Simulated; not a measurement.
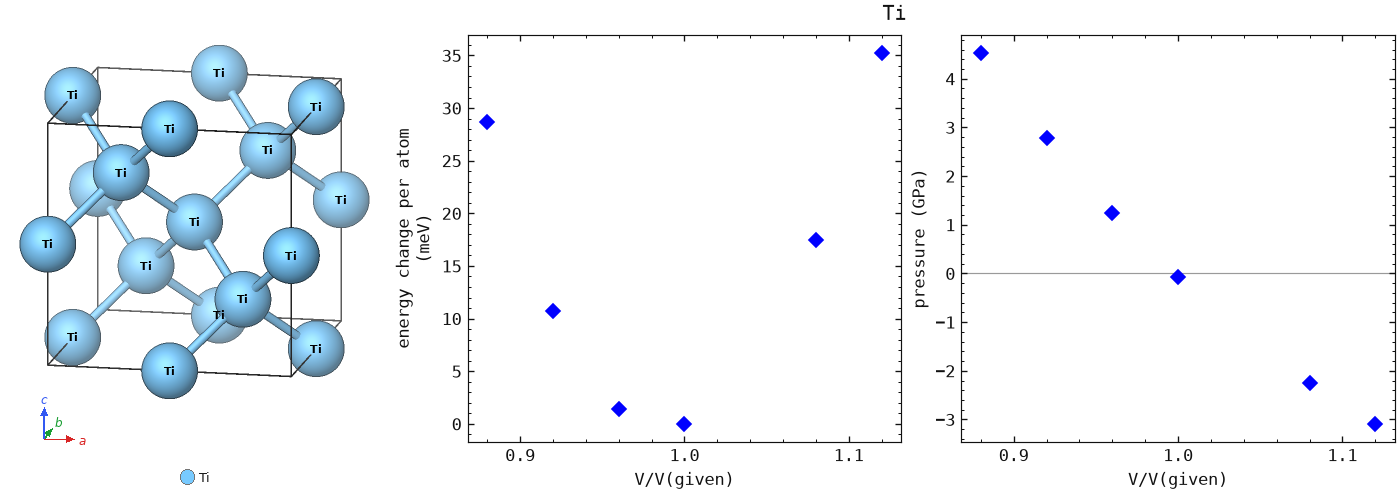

The plot gives the computed energy change per atom and pressure against V/V(given) for Ti, space group Fd-3m (No. 227). The conventional cell is drawn beside the plot.

The given structure:
```xyz
2
Lattice="0.0000 2.7838 2.7838 2.7838 0.0000 2.7838 2.7838 2.7838 0.0000" Properties=species:S:1:pos:R:3 pbc="T T T"
Ti    0.6960    0.6960    0.6960
Ti    4.8717    4.8717    4.8717
```

How it was computed, with an electronic-structure code: plane-wave DFT, scalar-relativistic PAW made under PBE with cores redone for the functional, no dispersion; the given relaxed cell is scaled uniformly, energy at zero smearing counts from the unscaled cell, pressure at the given Fermi-Dirac smearing is positive in compression. Level: r2SCAN, no spin polarisation.

- wave cutoff: 500 eV
- smearing width: 0.1 eV
- k mesh: 11×11×11

V(given) is 21.57 Å³/atom.

The point at V/V(given) 1.04 is left out of the plot. What does the calculation give there?

```tsv
V/V(given)	energy change per atom (meV)	pressure (GPa)
1.04	5.53	-1.25
```

Timing: 7 timed runs behind this (r2SCAN equation of state; inputs of 2 atoms) needed 7.2 to 12 s of wall time each (median 9.9 s), on one thread of Intel Xeon Platinum 8259CL (Skylake/Cascade Lake). The hosts were shared with other jobs. The program was a development build.
